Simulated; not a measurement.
System: Cu, space group P6_3/mmc (No. 194).

The given structure:
```cif
data_structure
_symmetry_space_group_name_H-M 'P 1'
_symmetry_Int_Tables_number 1
_cell_length_a 2.5302
_cell_length_b 2.5302
_cell_length_c 8.2618
_cell_angle_alpha 90.000
_cell_angle_beta 90.000
_cell_angle_gamma 120.000
_cell_volume 45.81
loop_
_atom_site_label
_atom_site_type_symbol
_atom_site_fract_x
_atom_site_fract_y
_atom_site_fract_z
_atom_site_occupancy
Cu1 Cu 0.00000 0.00000 0.00000 1
Cu2 Cu 0.00000 0.00000 0.50000 1
Cu3 Cu 0.33333 0.66667 0.25000 1
Cu4 Cu 0.66667 0.33333 0.75000 1
```

Calculation: plane-wave DFT, scalar-relativistic PAW made under PBE with cores redone for the functional, no dispersion; the given relaxed cell is scaled uniformly, energy at zero smearing counts from the unscaled cell, pressure at the given Fermi-Dirac smearing is positive in compression. Level: r2SCAN, no spin polarisation.

wave cutoff 500 eV; smearing width 0.1 eV; k mesh 16×16×5.

V(given) is 11.45 Å³/atom.

Predict the energy change per atom against V/V(given). The V/V(given) takes the values 0.88, 0.92, 0.96, 1.00, 1.04, 1.08, 1.12.

A third-order Birch–Murnaghan fit gives V0 = 11.45 Å³/atom, B0 = 162 GPa and B′ = 5.1. The energy change per atom is 107 meV at V/V(given) 0.88 and 67 meV at 1.12; the lowest computed point is at V/V(given) 1.00 (0 meV), in a single well.

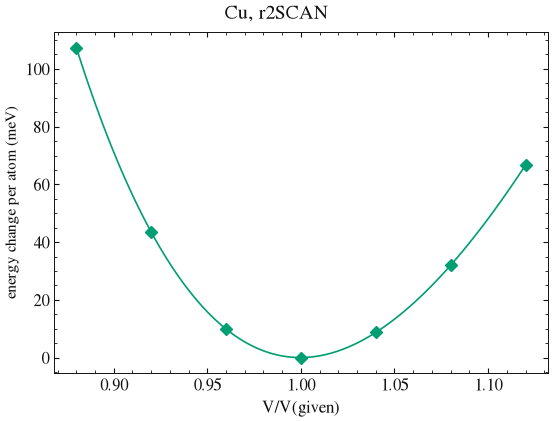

Time and hardware: 7 timed runs behind this (r2SCAN equation of state; inputs of 4 atoms) needed 24 to 47 s of wall time each (median 30 s), on one thread of Intel Xeon Platinum 8259CL (Skylake/Cascade Lake). Launch command: `dft run input.yaml --threads 1 --pin off --max-ram 3584MiB --backend cpu --events-out ev --progress --plain --runs-dir out`. The hosts were shared with other jobs. The program was a development build.
